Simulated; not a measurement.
ZrS₂ (space group P-3m1, No. 164): the input geometry of an electronic-structure calculation (not necessarily at equilibrium); the starting structure was generated, so it need not be a known form of this composition.

```xyz
3
Lattice="3.6744 0.0000 0.0000 -1.8372 3.1821 0.0000 0.0000 0.0000 5.8569" Properties=species:S:1:pos:R:3 pbc="T T T"
Zr    0.0000    0.0000    0.0000
S     0.0000    2.1214    1.4421
S     1.8372    1.0607    4.4147
```

Describe the stacking along c, with columns A (0, 0), B (1/3, 2/3), C (2/3, 1/3) of the hexagonal mesh.

Zr(A) – S(B) – S(C) (three layers in 5.86 Å).

S layers alone: BC, the hexagonal close-packed type.

Zr: one octahedral site (per hexagonal cell). One of the two gaps between S layers is empty, 2.97 Å wide.

Polytype symbol 1T, the symbol of a layered MX2 polytype (number of slabs in the repeat and lattice).

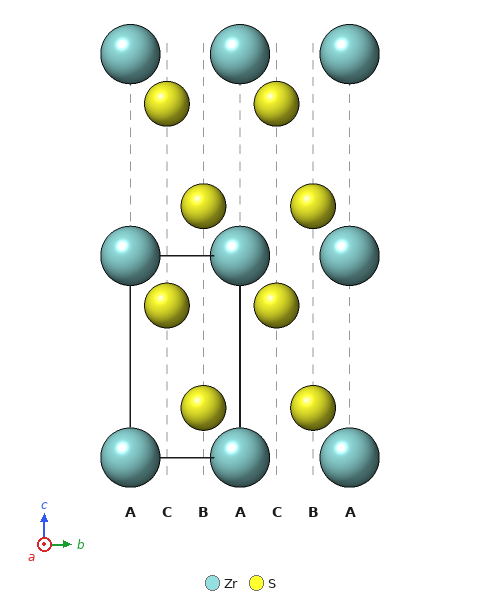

The picture looks along a close-packed row of the hexagonal mesh; c points upwards. The dashed lines mark the three columns A (0, 0), B (1/3, 2/3) and C (2/3, 1/3). The sequence starts with the first layer at or above the cell's origin.

Timing: the HSE06 single point behind this (3 atoms in its input) needed 17 s of wall time on 4 threads of Arm Neoverse N1, with a peak memory of 1 GiB. The command was `dft run input.yaml --threads 4 --pin off --max-ram 3686MiB --backend cpu --events-out ev --progress --plain --runs-dir out`. The host was shared, and the program was a development build.
